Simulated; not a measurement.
**Run report: Rh, single-point calculation (part 2 of 2)**

Continued. System: Rh (4 atoms in the cell). Method: DFT, r2SCAN, plane waves (500 eV) with PAW, scalar-relativistic, spin-polarised; cutoff 500 eV, 15×15×4 k-mesh, Fermi–Dirac smearing of 0.05 eV, collinear spins. It belongs to a series of runs on one base structure; here: volume × 1.04.

Geometry of the input (Å; fractional positions):
```
2.7240  0.0000  0.0000
-1.3620  2.3590  0.0000
0.0000  0.0000  8.8961
Rh -0.0000  1.0000  0.0000
Rh -0.0000  1.0000  0.5000
Rh 0.3333  0.6667  0.2500
Rh 0.6667  0.3333  0.7500
```

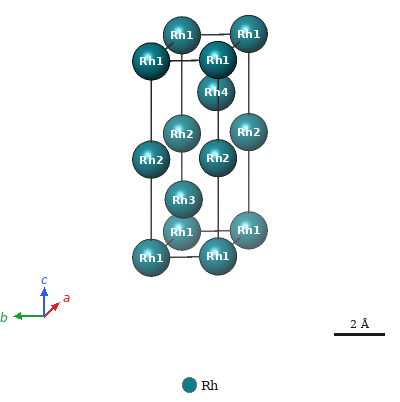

The structure (spheres-only view of the cell of the calculation, seen at an oblique angle; atoms are numbered from 1 in the order of the input).

**The program's output, continued**
```
SCF iter   1: F=-25658.599737 eV  HF=-25661.987551 eV  |F-HF|=3.39e0  |Δ(HF+E_count)|=         —  Δρ=7.42e-2 (↑7.42e-2 ↓3.39e-2)  dr2=5.33e0  dr2_τ=7.52e-2  dr2_m=4.52e-1  M=2.400 μB ∫|m|=2.451 μB  β_m=0.30  ethr=3.10e-3  ⟨swp⟩=5.7  Hψ=24958  notcnv=0  defer=3
preconditioner: auto → Kerker (q_TF=auto, 2.808 Å⁻¹)  [metal: Δε(μ)=0.007 eV  Ē_g=9.246 eV  σ=0.050 eV  W_gap=0.04  n_scr=24 (ndim 8)  ℏωp=29.5 eV  f_vac=0.000  D(μ)=6.10/eV (n_scr^D=66)]
spin=Collinear: Kerker preconditioning applied to the charge; magnetization (m = ρ↑ − ρ↓) channel mixes plain (no charge-response kernel on spin).
SCF iter   2: F=-25660.131691 eV  HF=-25660.966885 eV  |F-HF|=8.35e-1  |Δ(HF+E_count)|=    1.02e0  Δρ=4.73e-2 (↑4.73e-2 ↓2.16e-2)  dr2=1.91e0  dr2_τ=2.48e-2  dr2_m=2.44e-1  M=2.324 μB ∫|m|=2.395 μB  β_m=0.30  ethr=3.10e-3  ⟨swp⟩=2.6  Hψ=12301  notcnv=0  defer=385  κ⁻¹=1.0e0(r=1)
SCF iter   3: F=-25660.848386 eV  HF=-25660.694732 eV  |F-HF|=1.54e-1  |Δ(HF+E_count)|=   2.72e-1  Δρ=1.76e-2 (↑1.70e-2 ↓1.76e-2)  dr2=7.88e-2  dr2_τ=1.36e-2  dr2_m=1.22e-1  M=2.295 μB ∫|m|=2.378 μB  β_m=0.30  ethr=2.81e-3  ⟨swp⟩=2.0  Hψ=11410  notcnv=0  defer=385  κ⁻¹=7.8e-4(r=2)
SCF iter   4: F=-25660.861697 eV  HF=-25660.821188 eV  |F-HF|=4.05e-2  |Δ(HF+E_count)|=   1.26e-1  Δρ=1.70e-2 (↑8.93e-3 ↓1.70e-2)  dr2=3.52e-2  dr2_τ=3.64e-3  dr2_m=7.83e-2  M=2.190 μB ∫|m|=2.291 μB  β_m=0.30  ethr=1.16e-4  ⟨swp⟩=2.1  Hψ=15205  notcnv=0  defer=390  κ⁻¹=6.1e-4(r=3)
SCF iter   5: F=-25660.882312 eV  HF=-25660.852108 eV  |F-HF|=3.02e-2  |Δ(HF+E_count)|=   3.09e-2  Δρ=1.12e-2 (↑1.05e-2 ↓1.12e-2)  dr2=8.83e-4  dr2_τ=1.79e-3  dr2_m=6.10e-2  M=2.054 μB ∫|m|=2.174 μB  β_m=0.30  ethr=5.17e-5  ⟨swp⟩=2.0  Hψ=14118  notcnv=0  defer=390  κ⁻¹=9.3e-5(r=4)
SCF iter   6: F=-25660.889334 eV  HF=-25660.869686 eV  |F-HF|=1.96e-2  |Δ(HF+E_count)|=   1.76e-2  Δρ=1.06e-2 (↑1.06e-2 ↓8.75e-3)  dr2=3.17e-3  dr2_τ=1.20e-3  dr2_m=4.86e-2  M=1.933 μB ∫|m|=2.064 μB  β_m=0.30  ethr=1.30e-6  ⟨swp⟩=2.0  Hψ=13309  notcnv=0  defer=389  κ⁻¹=4.5e-6(r=5)
SCF iter   7: F=-25660.895710 eV  HF=-25660.880434 eV  |F-HF|=1.53e-2  |Δ(HF+E_count)|=   1.07e-2  Δρ=8.95e-3 (↑8.95e-3 ↓8.04e-3)  dr2=8.22e-4  dr2_τ=8.16e-4  dr2_m=3.77e-2  M=1.833 μB ∫|m|=1.970 μB  β_m=0.30  ethr=1.30e-6  ⟨swp⟩=2.3  Hψ=12447  notcnv=0  defer=389  κ⁻¹=4.8e-7(r=6)
SCF iter   8: F=-25660.900280 eV  HF=-25660.889158 eV  |F-HF|=1.11e-2  |Δ(HF+E_count)|=   8.72e-3  Δρ=8.40e-3 (↑8.40e-3 ↓6.96e-3)  dr2=1.72e-3  dr2_τ=6.58e-4  dr2_m=3.08e-2  M=1.736 μB ∫|m|=1.878 μB  β_m=0.30  ethr=1.21e-6  ⟨swp⟩=2.0  Hψ=11014  notcnv=0  defer=389  κ⁻¹=1.6e-7(r=7)
SCF iter   9: F=-25660.905068 eV  HF=-25660.895421 eV  |F-HF|=9.65e-3  |Δ(HF+E_count)|=   6.26e-3  Δρ=6.95e-3 (↑6.82e-3 ↓6.95e-3)  dr2=2.89e-5  dr2_τ=5.06e-4  dr2_m=2.49e-2  M=1.650 μB ∫|m|=1.794 μB  β_m=0.30  ethr=1.21e-6  ⟨swp⟩=2.0  Hψ=12241  notcnv=0  defer=389  κ⁻¹=1.5e-7(r=8)
SCF iter  10: F=-25660.908902 eV  HF=-25660.900759 eV  |F-HF|=8.14e-3  |Δ(HF+E_count)|=   5.34e-3  Δρ=6.43e-3 (↑6.26e-3 ↓6.43e-3)  dr2=6.56e-5  dr2_τ=4.26e-4  dr2_m=2.11e-2  M=1.566 μB ∫|m|=1.711 μB  β_m=0.30  ethr=4.24e-8  ⟨swp⟩=2.0  Hψ=12622  notcnv=0  defer=387  κ⁻¹=1.5e-7(r=8)
SCF iter  11: F=-25660.912380 eV  HF=-25660.905347 eV  |F-HF|=7.03e-3  |Δ(HF+E_count)|=   4.59e-3  Δρ=6.06e-3 (↑5.72e-3 ↓6.06e-3)  dr2=9.87e-5  dr2_τ=3.64e-4  dr2_m=1.82e-2  M=1.488 μB ∫|m|=1.631 μB  β_m=1.20  ethr=4.24e-8  ⟨swp⟩=2.2  Hψ=12619  notcnv=0  defer=387
Mixer restart at iter 11: flushing history
spin-set hold released at iteration 11 (site moments contracting): the magnetisation degrees of freedom join the quasi-Newton model from the next iteration; the mixer history was flushed
SCF iter  12: F=-25660.920357 eV  HF=-25660.910606 eV  |F-HF|=9.75e-3  |Δ(HF+E_count)|=   5.26e-3  Δρ=2.54e-3 (↑2.44e-3 ↓2.54e-3)  dr2=1.80e-4  dr2_τ=5.41e-4  dr2_m=3.19e-3  M=1.284 μB ∫|m|=1.427 μB  β_m=1.20  ethr=4.24e-8  ⟨swp⟩=3.1  Hψ=17669  notcnv=0  defer=387  κ⁻¹=1.0e0(r=1)
SCF iter  13: F=-25660.928724 eV  HF=-25660.916696 eV  |F-HF|=1.20e-2  |Δ(HF+E_count)|=   6.09e-3  Δρ=1.96e-3 (↑1.91e-3 ↓1.96e-3)  dr2=1.44e-4  dr2_τ=1.64e-4  dr2_m=1.84e-3  M=1.067 μB ∫|m|=1.191 μB  β_m=1.20  ethr=4.24e-8  ⟨swp⟩=3.0  Hψ=15356  notcnv=0  defer=387  κ⁻¹=4.4e-2(r=2)
SCF iter  14: F=-25660.938702 eV  HF=-25660.926206 eV  |F-HF|=1.25e-2  |Δ(HF+E_count)|=   9.51e-3  Δρ=1.61e-3 (↑1.48e-3 ↓1.61e-3)  dr2=1.98e-4  dr2_τ=8.18e-5  dr2_m=1.04e-3  M=0.786 μB ∫|m|=0.883 μB  β_m=1.20  ethr=4.24e-8  ⟨swp⟩=3.0  Hψ=15837  notcnv=0  defer=387  κ⁻¹=3.6e-3(r=3)
SCF iter  15: F=-25660.942810 eV  HF=-25660.931296 eV  |F-HF|=1.15e-2  |Δ(HF+E_count)|=   5.09e-3  Δρ=1.52e-3 (↑1.38e-3 ↓1.52e-3)  dr2=2.03e-4  dr2_τ=7.14e-5  dr2_m=8.91e-4  M=0.662 μB ∫|m|=0.748 μB  β_m=1.20  ethr=4.24e-8  ⟨swp⟩=2.8  Hψ=14711  notcnv=0  defer=386  κ⁻¹=2.3e-4(r=4)
SCF iter  16: F=-25660.955548 eV  HF=-25660.952669 eV  |F-HF|=2.88e-3  |Δ(HF+E_count)|=   2.14e-2  Δρ=1.96e-3 (↑1.90e-3 ↓1.96e-3)  dr2=5.04e-4  dr2_τ=1.75e-4  dr2_m=1.84e-3  M=-0.085 μB ∫|m|=0.093 μB  β_m=1.20  ethr=4.24e-8  ⟨swp⟩=4.4  Hψ=22013  notcnv=0  defer=386  κ⁻¹=6.4e-5(r=5)
SCF iter  17: F=-25660.946609 eV  HF=-25660.941078 eV  |F-HF|=5.53e-3  |Δ(HF+E_count)|=   1.16e-2  Δρ=1.99e-3 (↑1.89e-3 ↓1.99e-3)  dr2=3.71e-4  dr2_τ=1.55e-4  dr2_m=1.83e-3  M=0.540 μB ∫|m|=0.612 μB  β_m=1.20  ethr=4.24e-8  ⟨swp⟩=3.7  Hψ=21177  notcnv=0  defer=386  κ⁻¹=3.6e-5(r=6)
SCF iter  18: F=-25660.954134 eV  HF=-25660.952163 eV  |F-HF|=1.97e-3  |Δ(HF+E_count)|=   1.11e-2  Δρ=1.11e-3 (↑1.02e-3 ↓1.11e-3)  dr2=1.26e-4  dr2_τ=4.67e-5  dr2_m=5.51e-4  M=0.236 μB ∫|m|=0.272 μB  β_m=1.20  ethr=4.24e-8  ⟨swp⟩=3.0  Hψ=18886  notcnv=0  defer=387  κ⁻¹=3.5e-5(r=7)
SCF iter  19: F=-25660.955491 eV  HF=-25660.954911 eV  |F-HF|=5.80e-4  |Δ(HF+E_count)|=   2.75e-3  Δρ=8.31e-4 (↑7.81e-4 ↓8.31e-4)  dr2=6.14e-5  dr2_τ=2.83e-5  dr2_m=3.26e-4  M=0.145 μB ∫|m|=0.167 μB  β_m=1.20  ethr=4.24e-8  ⟨swp⟩=2.9  Hψ=14930  notcnv=0  defer=385  κ⁻¹=8.5e-6(r=8)
SCF iter  20: F=-25660.956310 eV  HF=-25660.956289 eV  |F-HF|=2.06e-5  |Δ(HF+E_count)|=   1.38e-3  Δρ=3.75e-4 (↑3.30e-4 ↓3.75e-4)  dr2=2.73e-5  dr2_τ=4.67e-6  dr2_m=5.12e-5  M=-0.026 μB ∫|m|=0.030 μB  β_m=1.20  ethr=4.24e-8  ⟨swp⟩=3.0  Hψ=15454  notcnv=0  defer=385  κ⁻¹=1.0e-5(r=8)
SCF iter  21: F=-25660.956343 eV  HF=-25660.956306 eV  |F-HF|=3.75e-5  |Δ(HF+E_count)|=   1.63e-5  Δρ=2.44e-4 (↑2.36e-4 ↓2.44e-4)  dr2=5.50e-6  dr2_τ=2.37e-6  dr2_m=2.66e-5  M=-0.014 μB ∫|m|=0.016 μB  β_m=1.20  ethr=4.01e-8  ⟨swp⟩=2.0  Hψ=9478  notcnv=0  defer=385  κ⁻¹=1.0e-5(r=8)
SCF iter  22: F=-25660.956328 eV  HF=-25660.956314 eV  |F-HF|=1.43e-5  |Δ(HF+E_count)|=   8.30e-6  Δρ=1.63e-4 (↑1.54e-4 ↓1.63e-4)  dr2=4.39e-6  dr2_τ=1.05e-6  dr2_m=1.23e-5  M=0.024 μB ∫|m|=0.028 μB  β_m=1.20  ethr=8.09e-9  ⟨swp⟩=3.0  Hψ=14877  notcnv=0  defer=385  κ⁻¹=8.8e-6(r=8)
SCF iter  23: F=-25660.956355 eV  HF=-25660.956354 eV  |F-HF|=4.18e-7  |Δ(HF+E_count)|=   4.04e-5  Δρ=4.11e-5 (↑4.11e-5 ↓3.73e-5)  dr2=2.18e-7  dr2_τ=6.79e-8  dr2_m=7.51e-7  M=0.004 μB ∫|m|=0.005 μB  β_m=1.20  ethr=6.45e-9  ⟨swp⟩=2.3  Hψ=12656  notcnv=0  defer=385  κ⁻¹=1.7e-6(r=8)
SCF iter  24: F=-25660.956355 eV  HF=-25660.956355 eV  |F-HF|=1.88e-8  |Δ(HF+E_count)|=   1.09e-6  Δρ=1.75e-5 (↑1.68e-5 ↓1.75e-5)  dr2=1.48e-7  dr2_τ=1.11e-8  dr2_m=1.12e-7  M=0.002 μB ∫|m|=0.002 μB  β_m=1.20  ethr=3.20e-10  ⟨swp⟩=2.0  Hψ=12226  notcnv=0  defer=385  κ⁻¹=9.2e-7(r=8)
iter 25 did not close the SCF: its close was put off for a magnetic moment that had not settled (scf_convergence_deferred on its scf_iter line)
SCF iter  25: F=-25660.956356 eV  HF=-25660.956356 eV  |F-HF|=5.73e-9  |Δ(HF+E_count)|=   2.24e-7  Δρ=7.67e-6 (↑7.08e-6 ↓7.67e-6)  dr2=3.13e-8  dr2_τ=1.80e-9  dr2_m=1.76e-8  M=0.001 μB ∫|m|=0.001 μB  β_m=1.20  ethr=1.47e-10  ⟨swp⟩=10.7  Hψ=45068  notcnv=0  κ⁻¹=1.8e-6(r=8)
iter 26 did not close the SCF: its close was put off for a magnetic moment that had not settled (scf_convergence_deferred on its scf_iter line)
SCF iter  26: F=-25660.956356 eV  HF=-25660.956355 eV  |F-HF|=9.70e-8  |Δ(HF+E_count)|=   1.45e-7  Δρ=9.41e-6 (↑8.70e-6 ↓9.41e-6)  dr2=1.88e-8  dr2_τ=3.47e-9  dr2_m=3.70e-8  M=-0.002 μB ∫|m|=0.002 μB  β_m=0.30  ethr=4.61e-11  ⟨swp⟩=5.2  Hψ=40591  notcnv=0  κ⁻¹=5.4e-7(r=8)
iter 27 did not close the SCF: its close was put off for a magnetic moment that had not settled (scf_convergence_deferred on its scf_iter line)
SCF iter  27: F=-25660.956356 eV  HF=-25660.956356 eV  |F-HF|=7.01e-9  |Δ(HF+E_count)|=   1.94e-7  Δρ=1.60e-6 (↑1.06e-6 ↓1.60e-6)  dr2=1.35e-9  dr2_τ=2.23e-11  dr2_m=2.68e-10  M=-0.000 μB ∫|m|=0.000 μB  β_m=0.43  ethr=2.77e-11  ⟨swp⟩=4.9  Hψ=40053  notcnv=0  κ⁻¹=1.7e-7(r=8)
iter 28 did not close the SCF: its close was put off for a magnetic moment that had not settled (scf_convergence_deferred on its scf_iter line)
SCF iter  28: F=-25660.956356 eV  HF=-25660.956356 eV  |F-HF|=1.41e-9  |Δ(HF+E_count)|=   6.76e-9  Δρ=8.90e-7 (↑6.83e-7 ↓8.90e-7)  dr2=3.12e-10  dr2_τ=5.42e-12  dr2_m=2.02e-10  M=0.000 μB ∫|m|=0.000 μB  β_m=1.20  ethr=1.98e-12  ⟨swp⟩=4.0  Hψ=34024  notcnv=0  κ⁻¹=2.5e-7(r=8)
SCF iter  29: F=-25660.956356 eV  HF=-25660.956356 eV  |F-HF|=7.06e-10  |Δ(HF+E_count)|=  7.28e-10  Δρ=3.27e-7 (↑3.27e-7 ↓3.01e-7)  dr2=4.41e-11  dr2_τ=4.42e-12  dr2_m=4.10e-11  M=0.000 μB ∫|m|=0.000 μB  ethr=1.00e-12  ⟨swp⟩=4.0  Hψ=34246  notcnv=0
WARN: the starting moments were not kept: the SCF closed with an absolute magnetisation of 1.0e-4 μB, where they sum to 4 μB in size (4 sites). That is at most 0.1 of that sum. Measured as dr2_m measures the in/out step, that magnetisation stands 1.8e-9 eV from none, at or under the dr2_threshold of 1.0e-7 eV: it is no larger than a step whose dr2_m would equal this threshold. The system may hold no moment; this SCF shows only that its start led to no more than that. To try another start: raise the starting moments (crystal.atoms[].spin, magnetization.per_species, magnetization.initial_magnetization, or on a non-collinear deck that types none of these the spinor_matrix: blocks that start its atoms; where the total moment is fixed, keep their sum and leave initial_magnetization as it is; typed ones take the place of any that the run laid by itself, positive ones on a crystal's lanthanoids without a Hubbard term where scf.initial_density.shell_occupations: [] is typed) or, if the notice of its spin-set hold's release reads "site moments contracting" or "site moments show no strong build", lengthen the hold (scf.mixing.spin_hold: { on: { confirm: 4 } }). Each may lead to a state that holds a moment. A second SCF, from the converged charge density, with the starting moments and any scf.initial_density.shell_occupations laid on it anew, would have followed, and was not run: the deck does not ask for one (magnetization.retry_lost_moments is false, the default). To let it run, set magnetization.retry_lost_moments: true and run the deck again, where that key's refused combinations let it; where memory then withholds it, that run's warning says so.
SCF 1 converged in 29 iterations: F = -25660.956356 eV  dr2 = 4.41e-11
  greatest PAW one-centre occupation: 1.000 electrons in one spin orbital (limit 2), on the Rh atom at site 1 (counted from 0), in its partial waves of l = 0
this state was not tested for a lower state beside it, because the mixer in use, unlike msr1, does not test its closes by its own steps (another_mixer; see scf.mixing.algorithm and scf.lower_state_search)
SCF converged after 29 iterations
Magnetization: 0.0001 μB (34.0000 up, 34.0000 down)
Absolute magnetization: 0.0001 μB (∫|ρ↑−ρ↓|, with the PAW one-centre terms)
Spin contamination: 0.0000 ħ² per cell (⟨S²⟩ above its minimum at these occupations)
Per-site moments (μB) at R_I (Å): [(2.293268304923067e-5, 1.1236064712936789), (2.293268304924664e-5, 1.1236064712936786), (2.500989502032325e-5, 1.1236064712936789), (2.500989502037722e-5, 1.1236064712936786)]
Free energy (F): -25660.956356 eV
Harris-Foulkes:  -25660.956356 eV  (|F-HF|=7.06e-10)
Internal energy: -25660.914702 eV  (E = F + TS)
E sigma→0 (E₀):  -25660.935529 eV
Entropy (-TS):   -0.041654 eV (-10.413 meV/atom)
Fermi energy:    21.138380 eV
--- Per-component energies (eV) ---
  E_band       = -473.467831
  E_kinetic    = 2287.573522
  E_local      = -6446.896212  (includes V_loc(G=0)·N_el)
  E_nonlocal   = 1421.779207
  E_hartree    = 2265.662685
  E_xc         = -865.066178
  E_vxc        = -1253.301807  (∫ρ·V_xc dr)
  E_paw        = -14416.740765  (= ΣΔE_a)
  E_vpaw       = -1098.806922  (= ΣTr[D̂ρ^β])
  E_aug_tail   = 0.002848  (compensation charges beyond the density's cutoff)
  E_vtau       = 84.856075  (kinetic-family band-sum trace: ∫τ·v_τ [+ j·A + Jᵃ·Aᵃ] dr)
  E_ewald      = -9905.749970
  E_core_change = -1.479838  (= ΣΔE_core)
  E_smearing   = -0.041654  (= −TS)
  E_closure    = 0.000000  (closes the sum)
  Σ components = -25660.956356   (vs F -25660.956356, Δ=0.00e0)
--- Stress (GPa, compression-positive) ---
      -10.008334      -0.000000      -0.000000
       -0.000000     -10.008334       0.000000
       -0.000000       0.000000      -9.975280
  P = ⅓ Tr σ = -9.9973 GPa (-99.973 kbar)
--- Band table (eV; the first three rows and the last of 162) ---
  k-point 0 ↑: bands = ["-59.8984", "-59.8571", "-59.8333", "-59.7917", "-27.2619", "-26.9345", "-26.9204", "-26.6835", "-26.6835", "-26.6484", "-26.6484", "-26.6204", "-26.6204", "-26.5849", "-26.5849", "-26.5825", "13.2550", "15.0540", "15.0718", "15.1227", "18.0300", "18.0411", "18.0411", "18.0683", "18.1017", "18.1017", "18.1260", "18.4621", "18.4621", "18.5830", "18.5830", "19.6946", "19.6946", "20.2839", "20.2839", "20.7772", "20.7772", "21.5391", "21.5391", "22.0683", "29.7889", "36.0695", "36.8311", "37.4735"]
  k-point 1 ↑: bands = ["-59.8946", "-59.8684", "-59.8220", "-59.7956", "-27.2368", "-27.0568", "-26.7966", "-26.6801", "-26.6801", "-26.6573", "-26.6573", "-26.6115", "-26.6115", "-26.6091", "-26.5884", "-26.5884", "13.4131", "14.4945", "15.1608", "15.2859", "17.8184", "18.0636", "18.0838", "18.0838", "18.1490", "18.1490", "18.3949", "18.3949", "18.5050", "18.5050", "18.8859", "19.7914", "19.7914", "20.1925", "20.1925", "20.9193", "20.9193", "21.4446", "21.4446", "21.4630", "30.5790", "34.5826", "37.1389", "37.6637"]
  k-point 2 ↑: bands = ["-59.8838", "-59.8838", "-59.8065", "-59.8065", "-27.1650", "-27.1650", "-26.6846", "-26.6846", "-26.6706", "-26.6706", "-26.6706", "-26.6706", "-26.5981", "-26.5981", "-26.5981", "-26.5981", "13.8607", "13.8607", "15.2489", "15.2489", "17.9163", "17.9163", "18.1816", "18.1816", "18.1816", "18.1816", "18.3589", "18.3589", "18.3589", "18.3589", "19.9977", "19.9977", "19.9977", "19.9977", "20.1725", "20.1725", "21.2009", "21.2009", "21.2009", "21.2009", "32.4183", "32.4183", "37.6355", "37.6355"]
  k-point 80 ↓: bands = ["-59.7792", "-59.7792", "-59.7555", "-59.7555", "-27.1064", "-27.1064", "-27.0870", "-27.0870", "-26.9832", "-26.9832", "-26.9775", "-26.9775", "-26.7625", "-26.7625", "-26.7591", "-26.7591", "16.0827", "16.0827", "16.6349", "16.6349", "16.9870", "16.9870", "17.1867", "17.1867", "18.0394", "18.0394", "18.0559", "18.0559", "19.3917", "19.3917", "20.0692", "20.0692", "21.2678", "21.2678", "21.5183", "21.5183", "28.1733", "28.1733", "28.3661", "28.3661", "29.0727", "29.0727", "32.4232", "32.4232"]
```

**Summary**

| quantity | value |
| --- | --- |
| outcome | converged |
| space group (tolerance 0.01 Å) | P6₃/mmc (194) |
| electrons treated | 68 |
| free energy | −25660.9564 eV |
| Fermi energy | 21.138 eV |
| net moment of the cell | 0.00 μB |
| integrated absolute moment | 0.00 μB |
| pressure | −10.00 GPa |
| hardware | 2 threads of Arm Neoverse V2, 24 GiB of memory available, shared host |
| wall time | 77 s (CPU time 2.5 min) |
| peak memory | 0.69 GiB |

Warnings of the run: some starting moments were not kept; the state was not tested for a lower one. The cell is under a tension of 10.0 GPa at this level, so it is not at its equilibrium volume.
